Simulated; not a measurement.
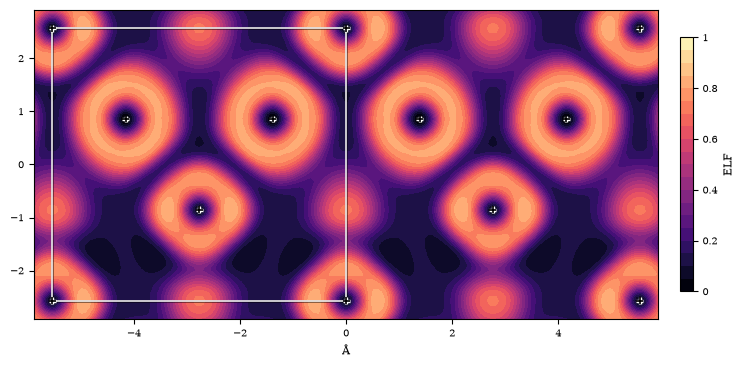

The electron localisation function on a plane through atoms (crosses mark nuclei in the plane).

Theory: DFT, r2SCAN, plane-wave PAW, default files, scalar-relativistic.

Candidates:
A. TaN, a = 3.05 Å, b = 3.05 Å, c = 4.92 Å, α = 90.00°, β = 90.00°, γ = 120.00°. Space group P6₃/mmc; computed pressure about 55 GPa in this cell; the program warned that a starting moment wasn't kept; spin-polarised, but the moments vanished.
B. NbN, a = 2.97 Å, b = 2.97 Å, c = 5.54 Å, α = 90.00°, β = 90.00°, γ = 120.00°. Space group P6₃/mmc; computed pressure about 3 GPa in this cell; the program warned that a starting moment wasn't kept; spin-polarised, but the moments vanished.

Which candidate gave the map?

Candidate B: NbN on the (110) plane of the conventional cell, which holds Nb and N. Nb–N (2.20 Å): the ELF peaks at about 0.80 in the valence shell of N, 0.7 Å from its nucleus, and is about 0.20 at the midpoint (no shared electron pair shows on this line).

Run times: of two timed runs behind this (inputs of 4 atoms), the shorter needed 39 s of wall time and the longer 44 s, on one thread of AMD EPYC 9R14 (Zen 4). The hosts were shared, so the times are rough. The program was a development build.
